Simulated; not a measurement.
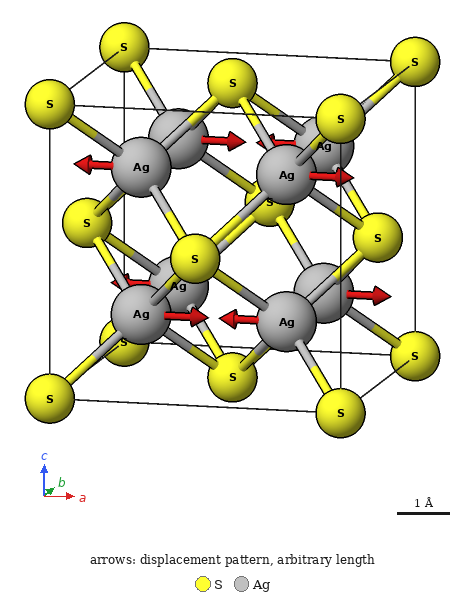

The lowest optical mode of a crystal of Ag2S (a generated structure) at a fixed volume, space group Fm-3m (No. 225), at the zone centre. The red arrows give the relative displacements of the atoms. Style: ball-and-stick. Shown: the conventional cell (4 times the calculation's cell), slightly off an axis. Lengths and directions refer to the drawn axes.

All numbers below come from DFT PBEsol, scalar-relativistic, plane waves, PAW.

Input
```yaml
crystal:
  lattice:
    - [0.0, 2.9256, 2.9256]
    - [2.9256, 0.0, 2.9256]
    - [2.9256, 2.9256, 0.0]
  atoms:
    - { symbol: S, position: [0.0, 0.0, 0.0] }
    - { symbol: Ag, position: [0.25, 0.25, 0.25] }
    - { symbol: Ag, position: [0.75, 0.75, 0.75] }
basis:
  ecutwfc: 420
kpoints:
  mp_grid: { grid: [12, 12, 12] }
hamiltonian:
  xc: pbesol
scf:
  occupations: { method: fermi_dirac, width: 0.15 }
output:
  eigenvalues: true
phonons:
  method: dfpt
  eigenvectors: true
```

Launched with:
```bash
dft run input.yaml --threads 1 --pin off --max-ram 1228MiB --backend cpu --events-out ev --progress --plain --runs-dir out
```

The frequencies depend somewhat on the k-mesh and the smearing.

Is the structure stable against all modes at this point?

Answer. Yes: this softest mode has a real frequency, and so have all others here. That speaks for this wave vector alone: the rest of the zone wasn't checked in this run. This is the T₂g mode (triply degenerate; one member of the set is drawn) at 122 cm⁻¹, the lowest optical level, Raman-active by symmetry. The S atoms stay at rest; all motion is along a; atoms of one kind move against one another, with no net shift of their sublattice.

Cost: the PBEsol phonon run behind this took 1.8 min of wall time on one thread of Arm Neoverse N1, with a peak memory of 0.79 GiB. The host was shared with other jobs. The program was a development build.
